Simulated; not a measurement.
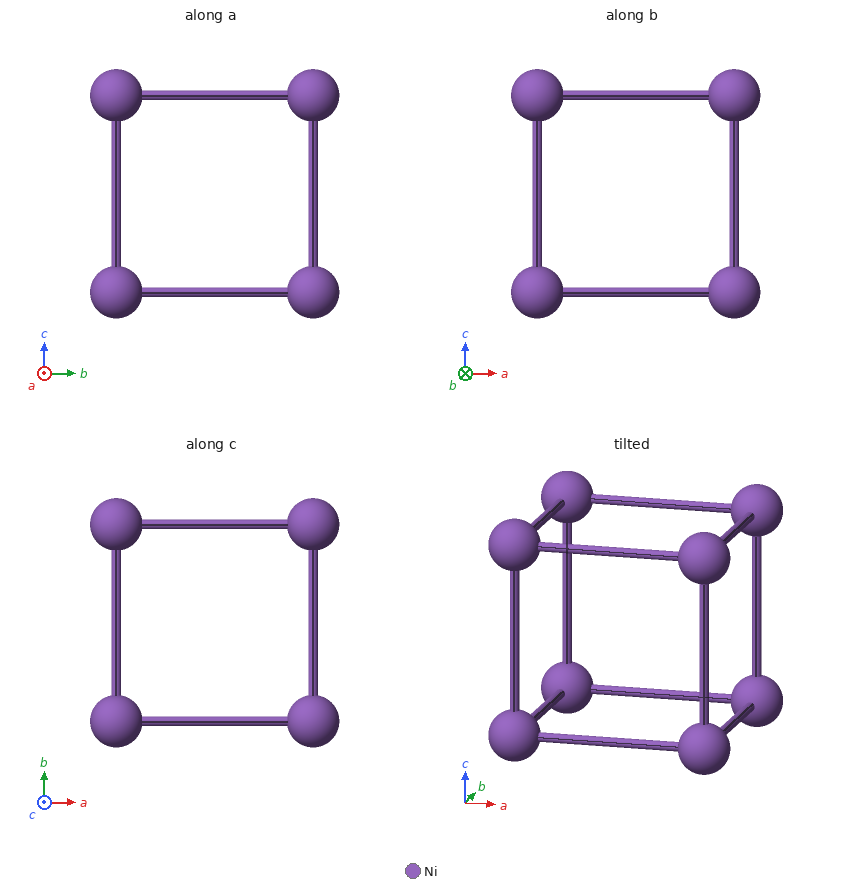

Drawn in the ball-and-stick manner and seen along the a axis, along the b axis, along the c axis and slightly off an axis. Lines trace the edges of the conventional unit cell.

Lattice parameters: a = 2.285 Å, b = 2.285 Å, c = 2.285 Å, α = 90.00°, β = 90.00°, γ = 90.00°. Put a along x and b in the xy plane.

> Record the structure as a POSCAR file.

```
Ni
1.0
     2.285    0.000    0.000
     0.000    2.285    0.000
     0.000    0.000    2.285
Ni
1
Direct
  0.0000 0.0000 0.0000
```

The cell started as a structure type filled with this element by a generator (whether the element takes this form wasn't checked). Earlier steps of the study may have refined or changed the cell and positions. The program was used for an electronic-structure calculation on it.

The run behind this (2 atoms in its input) took 37 s (wall time) on 2 threads (processor not recorded). The program was a development build.
